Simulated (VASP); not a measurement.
## Mending a single-point calculation on AlN

System: AlN (Fm-3m, 2 atoms in the cell).
Method of run 1: DFT, plane waves, PAW, settings varied from a PBE run (VASP 6.6.1).

The structure was built on a prototype by a generator. Some settings of this run were made unusual or wrong on purpose. The geometry comes from this level: r2SCAN (a point of a series of strains). 

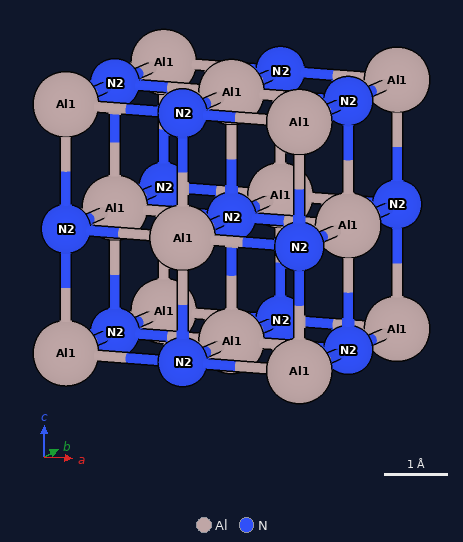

**Figure 1.** The input geometry (ball-and-stick view of the cell 4 times as large as that of the calculation, set on its symmetry axes, seen slightly off an axis; atoms are numbered from 1 in the order of the input). Near neighbours in the crystal (not all of them lie inside the picture): Al has 6 N at 2.02 Å; N has 6 Al at 2.02 Å.

INCAR, run 1:
```
SIGMA = 0.020000
EDIFF = 1.00e-07
GGA = PE
PREC = Accurate
IBRION = -1
ISIF = 2
ISMEAR = -1
NBANDS = 11
NSW = 0
LASPH = .TRUE.
LCHARG = .FALSE.
LWAVE = .FALSE.
LREAL = .FALSE.
NELM = 73
ENCUT = 100
```

KPOINTS, run 1:
```
KPOINTS created by Atomic Simulation Environment
0
Gamma
10 10 10
0 0 0
```

POSCAR, run 1:
```
Al N
 1.0000000000000000
    -0.0000000000000000    2.0188684512725295    2.0188684512725295
     2.0188684512725295    0.0000000000000000    2.0188684512725295
     2.0188684512725295    2.0188684512725295   -0.0000000000000000
 Al  N
   1   1
Cartesian
 -0.0000000000000000  0.0000000000000000 -0.0000000000000000
  2.0188684512725295  2.0188684512725295  2.0188684512725295
```

Command:
```bash
mpirun -np 1 vasp_std
```

OSZICAR and lines of OUTCAR (run 1):
```
N       E                     dE             d eps       ncg     rms          rms(c)
DAV:   1    -0.133381433098E+02   -0.13338E+02   -0.15485E+03  1177   0.169E+02
DAV:   2    -0.185028343884E+02   -0.51647E+01   -0.50686E+01  1202   0.403E+01
DAV:   3    -0.185329635111E+02   -0.30129E-01   -0.30128E-01  1118   0.242E+00
DAV:   4    -0.185329654911E+02   -0.19801E-05   -0.19800E-05  1124   0.213E-02
DAV:   5    -0.185329654942E+02   -0.30375E-08   -0.31243E-09  1101   0.204E-04    0.237E+01
DAV:   6    -0.168544315765E+02    0.16785E+01   -0.18814E+00  1106   0.695E+00    0.132E+01
DAV:   7    -0.165284291838E+02    0.32600E+00   -0.90768E-01  1142   0.479E+00    0.246E+00
DAV:   8    -0.165181718068E+02    0.10257E-01   -0.22872E-02  1073   0.752E-01    0.362E-01
DAV:   9    -0.165178845564E+02    0.28725E-03   -0.53399E-03  1112   0.370E-01    0.114E-01
DAV:  10    -0.165175924147E+02    0.29214E-03   -0.83186E-04  1106   0.141E-01    0.528E-03
DAV:  11    -0.165175797591E+02    0.12656E-04   -0.56029E-06  1128   0.138E-02    0.229E-03
DAV:  12    -0.165175765858E+02    0.31733E-05   -0.50553E-07  1052   0.366E-03    0.968E-04
DAV:  13    -0.165175762608E+02    0.32508E-06   -0.60909E-09   549   0.447E-04    0.917E-05
DAV:  14    -0.165175762696E+02   -0.88025E-08   -0.88196E-10   532   0.148E-04
   1 F= -.16517576E+02 E0= -.16517576E+02  d E =-.165853E-06
[... from OUTCAR:]
   NELECT =       8.0000    total number of electrons
 E-fermi :  14.2153
  free  energy   TOTEN  =       -16.5175762696 eV
  energy  without entropy=      -16.5175761037  energy(sigma->0) =      -16.51757619
```

> Diagnose this run and give a change of the input that cures it.

Some settings of this run were drawn to be unusual or wrong (NELM = 73; ENCUT = 100). It converged; results that depend on the unusual settings are not reference values.

A run of the same system that converges differs from this input as follows (lines with − go, lines with + come):
```diff
+ENCUT = 520.000000
+NELM = 120
-NELM = 73
-ENCUT = 100
```

OSZICAR and lines of OUTCAR (run 2):
```
N       E                     dE             d eps       ncg     rms          rms(c)
DAV:   1     0.118865992265E+02    0.11887E+02   -0.40061E+03  1050   0.622E+02
DAV:   2    -0.155015151553E+02   -0.27388E+02   -0.26241E+02  1257   0.143E+02
DAV:   3    -0.162835792917E+02   -0.78206E+00   -0.78056E+00  1254   0.223E+01
DAV:   4    -0.162866292853E+02   -0.30500E-02   -0.30498E-02  1172   0.149E+00
DAV:   5    -0.162866545548E+02   -0.25270E-04   -0.25269E-04  1214   0.133E-01    0.761E+00
DAV:   6    -0.145591307892E+02    0.17275E+01   -0.74593E+00  1130   0.145E+01    0.270E+00
DAV:   7    -0.145441098058E+02    0.15021E-01   -0.18271E-01  1171   0.312E+00    0.178E+00
DAV:   8    -0.145386806257E+02    0.54292E-02   -0.15537E-02  1094   0.109E+00    0.336E-01
DAV:   9    -0.145383357392E+02    0.34489E-03   -0.14525E-03  1175   0.228E-01    0.151E-01
DAV:  10    -0.145383941968E+02   -0.58458E-04   -0.13354E-04  1150   0.852E-02    0.420E-02
DAV:  11    -0.145383886261E+02    0.55707E-05   -0.17730E-05  1211   0.237E-02    0.772E-03
DAV:  12    -0.145383883073E+02    0.31879E-06   -0.64691E-07  1145   0.673E-03    0.129E-03
DAV:  13    -0.145383882597E+02    0.47629E-07   -0.10216E-08   628   0.701E-04
   1 F= -.14538388E+02 E0= -.14538388E+02  d E =-.701852E-11
       N       E                     dE             ncg
DAV:   1     0.766236020801E+03   -0.18144E+04      132
DAV:   2     0.612754842700E+03   -0.15348E+03      180
DAV:   3     0.607806217738E+03   -0.49486E+01      159
DAV:   4     0.607780371113E+03   -0.25847E-01      161
DAV:   5     0.607780108934E+03   -0.26218E-03      159
DAV:   6     0.607780105085E+03   -0.38496E-05      161
DAV:   7     0.607780105023E+03   -0.61991E-07      148
[... from OUTCAR:]
   NELECT =       8.0000    total number of electrons
 E-fermi :  10.4104
  free  energy   TOTEN  =       -14.5383882597 eV
  energy  without entropy=      -14.5383882597  energy(sigma->0) =      -14.53838826
```

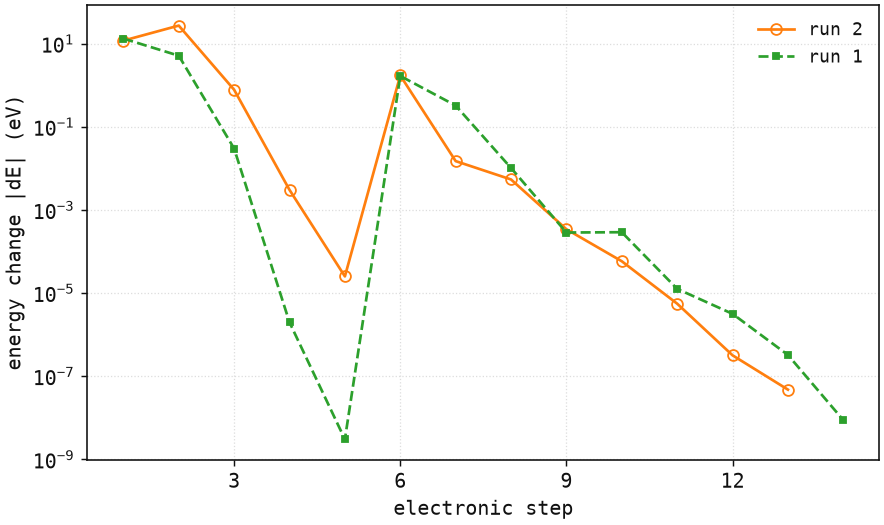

**Figure 2.** Convergence of the two runs: energy change |dE| against the electronic step. Run 2 takes 13 steps in all, and run 1 takes 14.

The two runs side by side:

| quantity | run 1 | run 2 |
| --- | --- | --- |
| outcome | converged | converged |
| free energy per atom (eV) | −8.2588 | −7.2692 |
| gap on the mesh (eV) | 0.36 | 4.65 |
| pressure (GPa) | −192.27 | 6.13 |
| largest force (eV/Å) | 0.000 | 0.000 |
| SCF iterations | 14 | 13 |
| irreducible k-points | 47 | 47 |

The free energy of run 2 is 989.6 meV per atom higher, which comes mainly from the change of cutoff or grids; a solver setting shouldn't move a converged energy. The gap on the mesh goes from 0.36 to 4.65 eV. The pressure goes from −192.27 to 6.13 GPa. The SCF takes 13 iterations against 14.

Notes on run 2: The cell is under a pressure of 6.1 GPa at this level, so it is not at its volume of zero pressure.
